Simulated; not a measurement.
Input file:

```
crystal:
  lattice:
    - [4.6899815949, 0.0, 0.0]
    - [-2.3449907974, 4.0616432044, 0.0]
    - [0.0, 0.0, 11.4734976]
  atoms:
    - { symbol: Cd, position: [0.0, 0.0, 0.000562] }
    - { symbol: Cd, position: [0.6666666667, 0.3333333333, 0.333365] }
    - { symbol: Hg, position: [0.3333333333, 0.6666666667, 0.666661] }
    - { symbol: Te, position: [0.0, 0.0, 0.750683] }
    - { symbol: Te, position: [0.3333333333, 0.6666666667, 0.415645] }
    - { symbol: Te, position: [0.6666666667, 0.3333333333, 0.083085] }
basis:
  ecutwfc: 500
kpoints:
  mp_grid: { grid: [12, 12, 4] }
  band_path:
    path:
      - [[0.0, 0.0, 0.0], [0.5, 0.0, 0.0], [0.33333333, 0.33333333, 0.0], [0.0, 0.0, 0.0], [0.0, 0.0, 0.5], [0.5, 0.0, 0.5], [0.33333333, 0.33333333, 0.5], [0.0, 0.0, 0.5]]
      - [[0.5, 0.0, 0.5], [0.5, 0.0, 0.0]]
      - [[0.33333333, 0.33333333, 0.5], [0.33333333, 0.33333333, 0.0]]
    npoints: 14
hamiltonian:
  xc: r2scan
scf:
  occupations: { method: gaussian, width: 0.1 }
  n_extra_bands: 15
output:
  forces: true
  stress: true
  eigenvalues: true
  populations: true
  dos: { projected: true, de: 0.02, nscf_kmesh: { grid: [15, 15, 5] } }
  bader: true
  write_density: true
  write_potential: true
  elf: true
  volumetric_format: npy
```

Launched as:

```sh
dft run input.yaml --threads 4 --pin off --max-ram 8192MiB --backend cpu --events-out ev --progress --plain --runs-dir out
```

Below, planes, directions and counts refer to the conventional cell (a = 4.69 Å, b = 4.69 Å, c = 11.47 Å, α = 90.00°, β = 90.00°, γ = 120.00°).

Space group P3m1; a structure generated by program, which may or may not match a known phase.

Method: DFT r2SCAN, scalar-relativistic, plane waves, PAW.

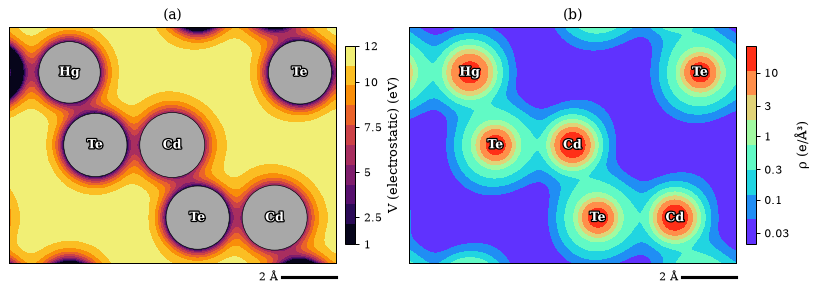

Cd$_{2}$HgTe$_{3}$. (a) electrostatic potential (local pseudopotential plus Hartree) felt by an electron; (b) valence electron density on the (110) plane of the conventional cell. Grey discs cover the atomic cores in the potential map.

Core electrons are frozen (PAW), and the valence fields are smoothed inside the atomic spheres.

Question: What does the map show?

Answer:
- Atoms in the plane: Cd, Hg and Te.
- Cd–Te (2.87 Å): ρ is about 0.32 e/Å³ halfway.
- Hg–Te (2.87 Å): the density is about 0.34 e/Å³ at the midpoint.
- Between the atoms the lowest density in this plane is 0.006 e/Å³.
- Outside the cores the potential energy rises away from the atoms and is highest about 2.9 Å from the nearest atoms; its zero is arbitrary.

Question: Metal or insulator at this level of theory?

Answer: It is gapped, with a Kohn–Sham gap of 0.33 eV at the computed k-points (the band edges may lie off the mesh, which would make the gap smaller).

Cost: the r2SCAN single point behind this (6 atoms in its input) took 1.8 min of wall time on 4 threads of Intel Xeon 6975P-C (Granite Rapids), with a peak memory of 2.3 GiB. The host was shared, and the program was a development build.
